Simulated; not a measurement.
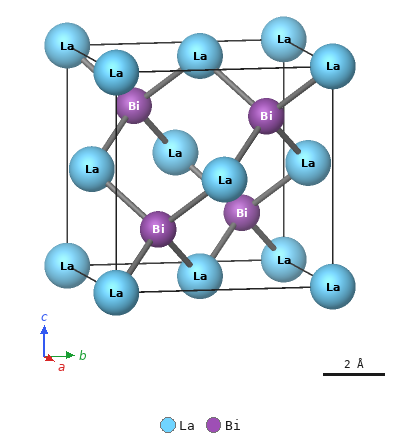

The input geometry (ball-and-stick view of the cell 4 times as large as that of the calculation, set on its symmetry axes, seen slightly off an axis).

Band-structure calculation, with input and output: LaBi

LaBi (2 atoms in the cell), computed with DFT, r2SCAN+rVV10, plane waves, PAW, no spin polarisation.

The structure was built on a prototype by a generator. The geometry comes from this level: r2scan-rvv10.

**Output**
```
scf.n_extra_bands = 4 over 13 filled bands (N_el = 26.0): the run solves 17 bands
Engine: dft, aarch64-unknown-linux-gnu
Pseudopotentials: kind: paw
Pseudopotential: La, paw, valence charge 11, recommended cutoff 500 eV (meta_gga), La.paw
Pseudopotential: Bi, paw, valence charge 15, recommended cutoff 500 eV (meta_gga), Bi.paw
Functional definition: r2SCAN+rVV10
  parameter k0 = 0.174
  parameter k1 = 0.065
  parameter a1 = 4.9479
  exchange = r2scan_x(k0 = k0, k1 = k1, a1 = a1)
  correlation = r2scan_c + rvv10(11.95, 0.0093)
Crystal: 2 atoms, lattice volume = 99.232 Å³
Basis set: ecut = 500 eV, 2565 PW (Γ), exchange–correlation on 180×180×180 points (64 copies of the dense FFT grid, shifted against one another)
Bands: 17, of which v1, the nominal top of the filled ones, is band 13 counted from 1 (12 counted from 0)
Symmetry: 24 space group operations
Space group: F-43m (ITA 216), of the structure as read, at distance tolerance 4.6e-5 Å
k-points: 29 of 512 (time reversal used)
Non-local potential: La, projectors of the file, l = 0: 3, l = 1: 2, l = 2: 2, l = 3: 3
Non-local potential: Bi, projectors of the file, l = 0: 2, l = 1: 2, l = 2: 2, l = 3: 2
PAW form: soft (Blöchl's): semilocal exchange-correlation on the pseudo side does not see the compensation charge
rVV10 density: all electrons in the spheres
PAW frozen core: La, regenerated for the run's functional (the file was generated under x = pbe(κ = 0.804, μ = 0.2195149727645171), c = pbe(β = 0.06672455060314922))
PAW frozen core: Bi, regenerated for the run's functional (the file was generated under x = pbe(κ = 0.804, μ = 0.2195149727645171), c = pbe(β = 0.06672455060314922))
PAW one-centre angular grid: La, 974 points (default); XC on 160 Gauss nodes
PAW one-centre angular grid: Bi, 590 points (default); XC on 160 Gauss nodes
Initial density: superposition of atomic densities (neutral atoms: chi_scale 0, normalization atom), corrected by the library's trained network
Initial wavefunctions: pseudopotential atomic-orbital guess
Functional: x = r2scan, c = r2scan + rvv10(b = 11.95, C = 0.0093); τ floored in thin density (d = 2e-4 eV/Å³)
SCF iter   1: F=—  HF=-18671.629892 eV  |F-HF|=—  |Δ(HF+E_count)|=         —  Δρ=7.39e-3  dr2=1.03e-1  dr2_τ=6.33e-3  ethr=1.77e-3  ⟨swp⟩=5.0  Hψ=2282  notcnv=0
preconditioner: auto → none  [insulator: Δε(μ)=1.471 eV  Ē_g=5.638 eV  σ=0.030 eV  W_gap=1.00  n_scr=14 (ndim 8)  ℏωp=10.5 eV  f_vac=0.062  D(μ)=0.00/eV (n_scr^D=0)  ε∞_Penn≈4.5]
SCF iter   2: F=—  HF=-18671.635937 eV  |F-HF|=—  |Δ(HF+E_count)|=   6.04e-3  Δρ=2.19e-3  dr2=1.04e-2  dr2_τ=1.74e-3  ethr=3.98e-4  ⟨swp⟩=4.0  Hψ=1406  notcnv=0
SCF iter   3: F=—  HF=-18671.633450 eV  |F-HF|=—  |Δ(HF+E_count)|=   2.49e-3  Δρ=1.05e-3  dr2=5.62e-4  dr2_τ=3.91e-5  ethr=4.02e-5  ⟨swp⟩=4.7  Hψ=1154  notcnv=0
SCF iter   4: F=—  HF=-18671.633862 eV  |F-HF|=—  |Δ(HF+E_count)|=   4.12e-4  Δρ=2.97e-4  dr2=4.79e-5  dr2_τ=5.32e-6  ethr=2.16e-6  ⟨swp⟩=2.2  Hψ=935  notcnv=0
SCF iter   5: F=—  HF=-18671.633921 eV  |F-HF|=—  |Δ(HF+E_count)|=   5.88e-5  Δρ=5.89e-5  dr2=1.82e-6  dr2_τ=2.58e-7  ethr=1.84e-7  ⟨swp⟩=2.0  Hψ=841  notcnv=0
SCF iter   6: F=-18671.633923 eV  HF=-18671.633923 eV  |F-HF|=3.14e-8  |Δ(HF+E_count)|=   2.51e-6  Δρ=7.30e-6  dr2=3.68e-8  dr2_τ=3.25e-9  ethr=3.85e-10  ⟨swp⟩=10.5  Hψ=4634  notcnv=0
SCF 1 converged in 6 iterations: F = -18671.633923 eV  dr2 = 3.68e-8
  greatest PAW one-centre occupation: 0.983 electrons in one spin orbital (limit 2), on the Bi atom at site 1 (counted from 0), in its partial waves of l = 2
NSCF: frozen V_eff on 6 k-points
SCF converged after 6 iterations
Free energy (F): -18671.633923 eV
Harris-Foulkes:  -18671.633923 eV  (|F-HF|=3.14e-8)
Internal energy: -18671.633923 eV  (E = F + TS)
E sigma→0 (E₀):  -18671.633923 eV
Fermi energy:    6.435228 eV
--- Per-component energies (eV) ---
  E_band       = -259.188081
  E_kinetic    = 493.116423
  E_local      = -2473.523957  (includes V_loc(G=0)·N_el)
  E_nonlocal   = 652.133044
  E_hartree    = 861.757355
  E_xc         = -265.434481
  E_vxc        = -313.852379  (∫ρ·V_xc dr)
  E_paw        = -16127.237634  (= ΣΔE_a)
  E_vpaw       = -359.624416  (= ΣTr[D̂ρ^β])
  E_aug_tail   = -0.000156  (compensation charges beyond the density's cutoff)
  E_vtau       = 19.049300  (kinetic-family band-sum trace: ∫τ·v_τ [+ j·A + Jᵃ·Aᵃ] dr)
  E_ewald      = -1813.388577
  E_core_change = 0.944060  (= ΣΔE_core)
  E_smearing   = -0.000000  (= −TS)
  E_closure    = -0.000000  (closes the sum)
  Σ components = -18671.633923   (vs F -18671.633923, Δ=0.00e0)
--- Forces (eV/Å), atoms counted from 1 ---
  atom   1  La    -0.00000000     0.00000000     0.00000000
  atom   2  Bi    -0.00000000     0.00000000     0.00000000
  max |Σ_I F_I| component: 1.67e-16 eV/Å
--- Stress (GPa, compression-positive) ---
       -0.006021       0.000000       0.000000
        0.000000      -0.006021       0.000000
       -0.000000       0.000000      -0.006021
  P = ⅓ Tr σ = -0.0060 GPa (-0.060 kbar)
--- Band table (eV; the first three rows and the last of 29) ---
  k-point 0: bands = ["-27.9989", "-15.8173", "-15.8173", "-15.8173", "-15.7605", "-15.7605", "-11.1907", "-11.1907", "-11.1907", "-3.9903", "4.7775", "4.7775", "4.7775", "7.3609", "8.1904", "8.1904", "8.1904"]
  k-point 1: bands = ["-27.9984", "-15.8163", "-15.8163", "-15.8129", "-15.7605", "-15.7605", "-11.2183", "-11.1945", "-11.1945", "-3.9339", "4.6228", "4.8316", "4.8316", "7.6204", "8.1605", "8.1605", "8.1842"]
  k-point 2: bands = ["-27.9972", "-15.8139", "-15.8139", "-15.8021", "-15.7605", "-15.7605", "-11.2840", "-11.2036", "-11.2036", "-3.8000", "4.4220", "4.9562", "4.9562", "7.9152", "8.1009", "8.1009", "8.1759"]
  k-point 28: bands = ["-27.9943", "-15.8054", "-15.8040", "-15.7824", "-15.7621", "-15.7600", "-11.3754", "-11.2596", "-11.2508", "-3.4887", "4.6568", "4.7707", "5.7241", "7.1397", "8.0956", "8.1456", "8.1908"]
```

**File bands.tsv**
```
# k_distance	band_0	band_1	band_2	band_3	band_4	band_5	band_6	band_7	band_8	band_9	band_10	band_11	band_12	band_13	band_14	band_15	band_16
# fermi_ev = 6.435228
# lock_threshold_ev = 1e-6
# [0, 0, 0] at k_distance = 0.000000
# [-0.5, -0.5, 0] at k_distance = 0.854953
# [-0.375, -0.375, 0.25] at k_distance = 1.157225
# [-0.375, 0, 0.375] at k_distance = 1.680774
# [0, 0, 0.5] at k_distance = 2.204324
# [-0.5, -0.25, 0.25] at k_distance = 2.808867
# levels_relative_to = fermi_ev
# free_energy_ev = -18671.633923
# largest_residual_norms_ev = 1.467e-3 1.400e-3 2.310e-3 1.136e-3 1.285e-3 2.300e-3 9.935e-4 9.216e-4 9.945e-4 1.299e-3 1.417e-3 9.252e-4 1.248e-3 1.625e-3 3.120e-3 3.287e-3 3.689e-3
0.000000	-34.434101	-22.252524	-22.252524	-22.252524	-22.195695	-22.195695	-17.625925	-17.625925	-17.625925	-10.425512	-1.657690	-1.657690	-1.657690	0.925636	1.755195	1.755195	1.755195
0.854953	-34.429525	-22.238739	-22.238739	-22.219576	-22.199134	-22.193945	-17.819605	-17.685406	-17.685406	-9.923967	-2.452237	-0.728331	-0.728331	0.751545	1.662651	1.730259	1.772062
1.157225	-34.429624	-22.240668	-22.239755	-22.218358	-22.197726	-22.194809	-17.811330	-17.698604	-17.674705	-9.934810	-2.100267	-1.175506	-0.917509	0.780768	1.686937	1.701131	1.766123
1.680774	-34.429624	-22.240668	-22.239755	-22.218358	-22.197726	-22.194809	-17.811330	-17.698604	-17.674705	-9.934810	-2.100267	-1.175506	-0.917509	0.780768	1.686937	1.701131	1.766124
2.204324	-34.430665	-22.245742	-22.245742	-22.221765	-22.195732	-22.195732	-17.810157	-17.651609	-17.651609	-10.051517	-2.008978	-1.326638	-1.326638	1.539950	1.677741	1.677741	1.679778
2.808867	-34.429526	-22.240601	-22.239254	-22.217643	-22.197305	-22.195226	-17.810660	-17.694845	-17.685994	-9.923968	-1.778382	-1.664555	-0.711147	0.704505	1.660362	1.710376	1.755529
```

**File v_z.tsv**
```
# z_ang	v_es[eV]	v_tot[eV]
# format = dft-planar-average/11
# xc	r2scan
# density_cutoff_ev	2500
# datasets	La=:simpson_from_first_knot:soft:shift=0	Bi=:simpson_from_first_knot:soft:shift=0
# lattice	0.000000000	3.674579271	3.674579271
# lattice	3.674579271	0.000000000	3.674579271
# lattice	3.674579271	3.674579271	0.000000000
# sites	2
# site	57	0.000000000	0.000000000	0.000000000
# site	83	1.837289636	1.837289636	1.837289636
0.000000	1.542030e-1	-1.000339e1
0.115481	-2.433225e-1	-1.068167e1
0.230962	-7.306340e-1	-1.142454e1
0.346443	-1.290541e0	-1.219186e1
0.461924	-1.883010e0	-1.298084e1
0.577404	-2.431888e0	-1.366920e1
0.692885	-2.847322e0	-1.412940e1
0.808366	-3.060887e0	-1.428311e1
0.923847	-3.056808e0	-1.410655e1
1.039328	-2.858716e0	-1.369625e1
1.154809	-2.510447e0	-1.311524e1
1.270290	-2.045762e0	-1.237239e1
1.385771	-1.448349e0	-1.147497e1
1.501252	-6.898423e-1	-1.040052e1
1.616732	2.459708e-1	-9.162480e0
1.732213	1.355124e0	-7.784460e0
1.847694	2.602956e0	-6.280389e0
1.963175	3.921272e0	-4.698192e0
2.078656	5.212245e0	-3.083190e0
2.194137	6.372686e0	-1.557599e0
2.309618	7.328956e0	-2.574767e-1
2.425099	8.064064e0	8.055448e-1
2.540579	8.609297e0	1.652128e0
2.656060	8.998128e0	2.325307e0
2.771541	9.254570e0	2.856653e0
2.887022	9.397280e0	3.227180e0
3.002503	9.440536e0	3.475400e0
3.117984	9.395688e0	3.640761e0
3.233465	9.271339e0	3.739146e0
3.348946	9.073708e0	3.707254e0
3.464427	8.806496e0	3.420783e0
3.579907	8.470466e0	3.003472e0
3.695388	8.062706e0	2.586946e0
3.810869	7.575291e0	2.010548e0
3.926350	6.994136e0	1.188537e0
4.041831	6.295906e0	1.506697e-1
4.157312	5.467918e0	-1.109760e0
4.272793	4.554782e0	-2.518071e0
4.388274	3.629065e0	-3.964390e0
4.503755	2.769380e0	-5.305604e0
4.619235	2.041240e0	-6.451442e0
4.734716	1.473027e0	-7.418940e0
4.850197	1.054745e0	-8.198051e0
4.965678	7.427633e-1	-8.832074e0
5.081159	4.672615e-1	-9.412335e0
```

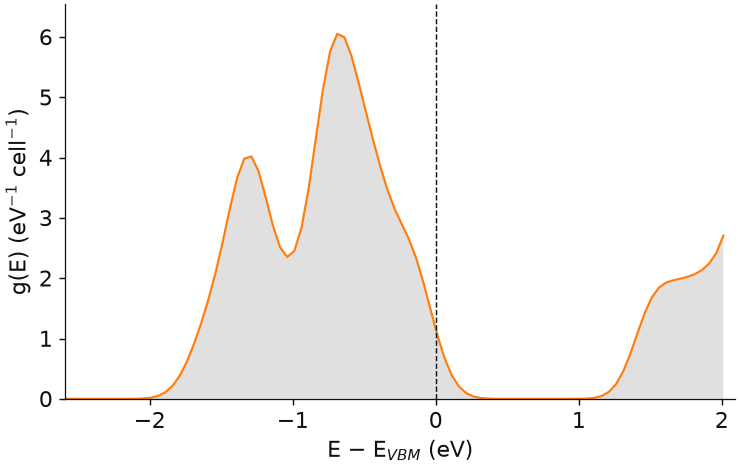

Density of states (the curve is built from the levels of the k mesh with Gaussians 0.3 eV wide, which also blur the band edges), with energies from the valence-band top. There is a gap of 1.42 eV on the k-point mesh. The curves stop near 1.3 eV above the Fermi level, where the computed bands end. Small ripples come from the finite k-point mesh.

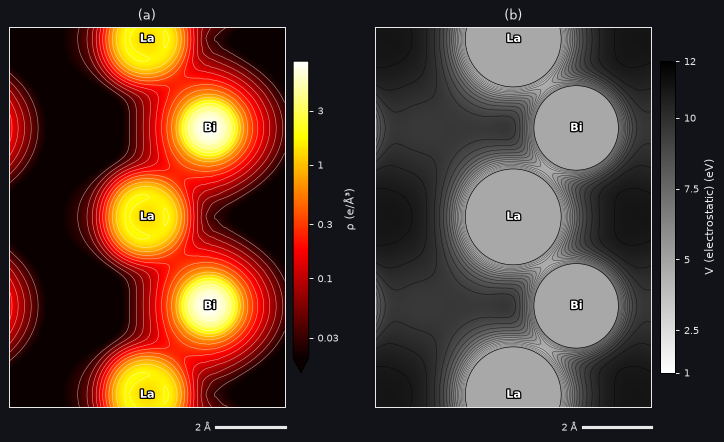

(a) valence charge density (pseudo); (b) electrostatic potential energy of an electron on the (110) plane of the conventional cell. Grey discs, where drawn, cover atomic cores. La–Bi (3.18 Å): ρ at the midpoint is about 0.25 e/Å³. Away from the nuclei the density in this plane falls to 0.007 e/Å³ at its lowest. Outside the cores the potential energy rises away from the atoms and is highest about 3.1 Å from the nearest atoms; outside the discs it spans about 10 eV, and its zero is arbitrary. The plotted fields are those of the smooth pseudo-waves, so they aren't physical inside the PAW spheres.

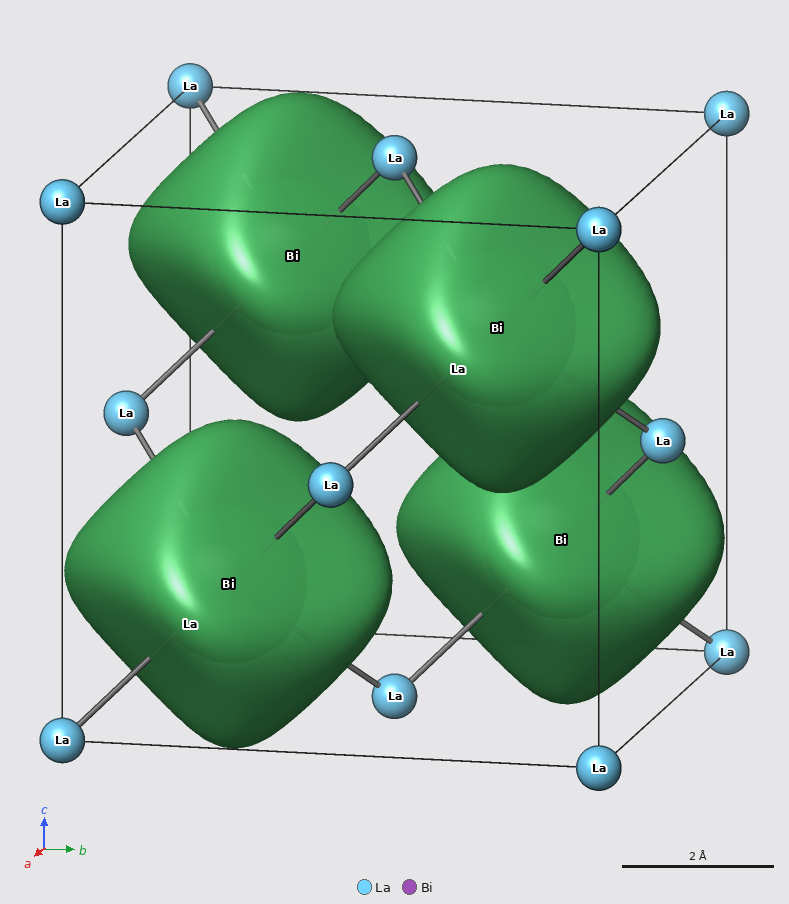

Isosurface of the electron localisation function at 0.45 (green), seen slightly off an axis. Only the valence region is drawn (cores and ρ < 0.01 e/Å³ removed). Sticks mark near contacts. The outline is the cell set on symmetry axes. Profiles from the grid: La–Bi (3.18 Å): the ELF peaks at about 0.55 in the valence shell of Bi, 1.4 Å from its nucleus, and drops to about 0.25 between the two atoms.

This output came from the following input.

**Input**
```yaml
crystal:
  lattice:
    - [0.0, 3.6745792714, 3.6745792714]
    - [3.6745792714, 0.0, 3.6745792714]
    - [3.6745792714, 3.6745792714, 0.0]
  atoms:
    - { symbol: La, position: [0.0, 0.0, 0.0] }
    - { symbol: Bi, position: [0.25, 0.25, 0.25] }
kpoints:
  mp_grid: { grid: [8, 8, 8] }
  band_path:
    path:
      - [0.0, 0.0, 0.0]
      - [-0.5, -0.5, 0.0]
      - [-0.375, -0.375, 0.25]
      - [-0.375, 0.0, 0.375]
      - [0.0, 0.0, 0.5]
      - [-0.5, -0.25, 0.25]
    npoints: 1
hamiltonian:
  xc: r2scan
  dispersion: rvv10
scf:
  occupations: { method: fermi_dirac, width: 0.03 }
  n_extra_bands: 4
output:
  forces: true
  stress: true
  eigenvalues: true
  write_density: true
  write_potential: true
  elf: true
  volumetric_format: npy
```

Launch command:
```bash
dft run input.yaml --threads 2 --pin off --max-ram 2211MiB --backend cpu --events-out ev --progress --plain --runs-dir out
```

**Results in brief**

- outcome: converged
- space group (tolerance 0.01 Å): F-43m (216)
- electrons treated: 26
- free energy: −18671.6339 eV
- Fermi energy: 6.435 eV
- gap on the k-point mesh: 1.42 eV
- pressure: −0.01 GPa
- largest force (length of the vector): under 0.001 eV/Å
- hardware: 2 threads of Arm Neoverse V1, 24 GiB of memory available, shared host
- wall time: 12 s (CPU time 24 s)
- peak memory: 0.74 GiB

Spin–orbit coupling is left out, which matters for Bi.
